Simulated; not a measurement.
```yaml
crystal:
  lattice:
    - [6.25109, 0.00000, 0.00000]
    - [0.00000, 6.25109, 0.00000]
    - [0.00000, 0.00000, 6.25109]
  atoms:
    - { symbol: Sn, position: [0.00000, 0.00000, 0.00000] }
    - { symbol: Sn, position: [0.50000, 0.50000, 0.00000] }
    - { symbol: Sn, position: [0.50000, 0.00000, 0.50000] }
    - { symbol: Sn, position: [0.00000, 0.50000, 0.50000] }
    - { symbol: Te, position: [0.50000, 0.00000, 0.00000] }
    - { symbol: Te, position: [0.00000, 0.50000, 0.00000] }
    - { symbol: Te, position: [0.00000, 0.00000, 0.50000] }
    - { symbol: Te, position: [0.50000, 0.50000, 0.50000] }
```

Space group Fm-3m; started from the rocksalt prototype, which need not be the ambient phase; changed on purpose from its base cell (hydrostatic strain -2.0%); computed pressure about 3 GPa in this cell.

The calculation used DFT, r2SCAN, plane waves, PAW.

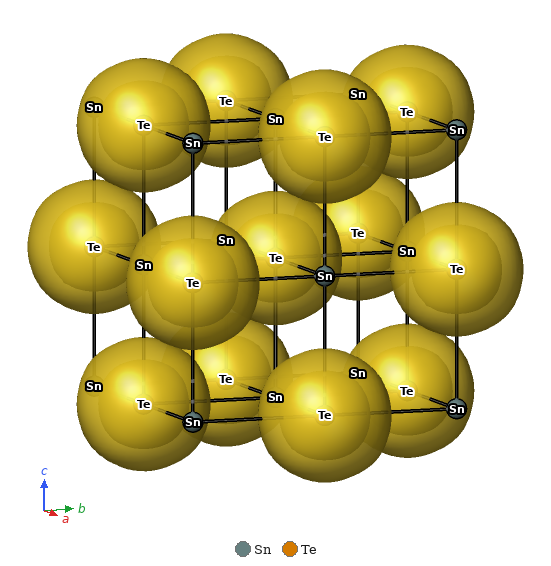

SnTe. Isosurface of the ELF at 0.55 (yellow), seen slightly off an axis. Core shells and regions of very low density are left out. Sticks mark near contacts.

In a PAW calculation such maps are meaningful between the atoms, not at the nuclei.

Where are the electrons localised?

The surface consists of four regions wrapped around Te (the valence shell of each), counted in one cell of 8 atoms. Regions shared between cells count once.

Values along the shortest contacts:
Sn–Te (3.13 Å): the ELF peaks at about 0.65 in the valence shell of Te, 1.3 Å from its nucleus, and drops to about 0.30 between the two atoms.

Cost: the r2SCAN single point behind this (2 atoms in its input) needed 2.5 s (wall time) on 2 threads of AMD EPYC 7R13 (Zen 3), with a peak memory of 0.77 GiB. Launch command: `dft run input.yaml --threads 2 --pin off --max-ram 20275MiB --backend cpu --events-out ev --progress --plain --runs-dir out`. The host was shared, so the time is rough. The program was a development build.
